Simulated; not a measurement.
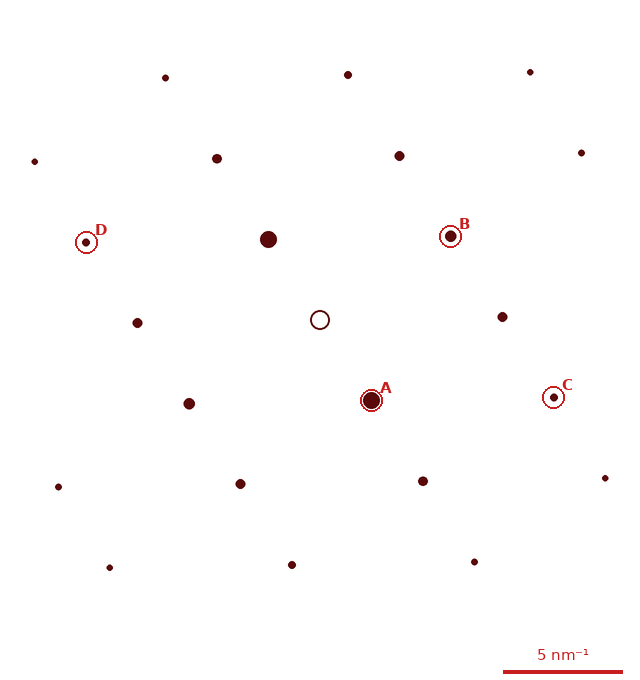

Computed electron diffraction pattern, 300 kV, single scattering only, B = 1 Å². The zone axis points towards the electron source and the pattern is seen from the source side.

Crystal: Li, space group R-3m (No. 166), a = 3.054 Å, c = 22.300 Å (hexagonal axes). Structure: the input geometry of an electronic-structure calculation (not necessarily at equilibrium).

Spot A is indexed 0 0 -9 and spot B -1 2 0.

> Index the other marked spots.

C = 2A + B = -1 2 -18 (d = 0.962 Å). D = −2A − B = 1 -2 18 (d = 0.962 Å).

> Find the zone axis.

The cross product of A and B is parallel to [210]; every spot obeys hu + kv + lw = 0.

> What are the spacings of A and B and the angle between them?

d(A) = 2.478 Å, d(B) = 1.527 Å, and the angle is 90.0°.

Timing: the calculation behind this (3 atoms in its input) took 5.9 s of wall time on 2 threads of Arm Neoverse V2. The host was shared, and the program was a development build.
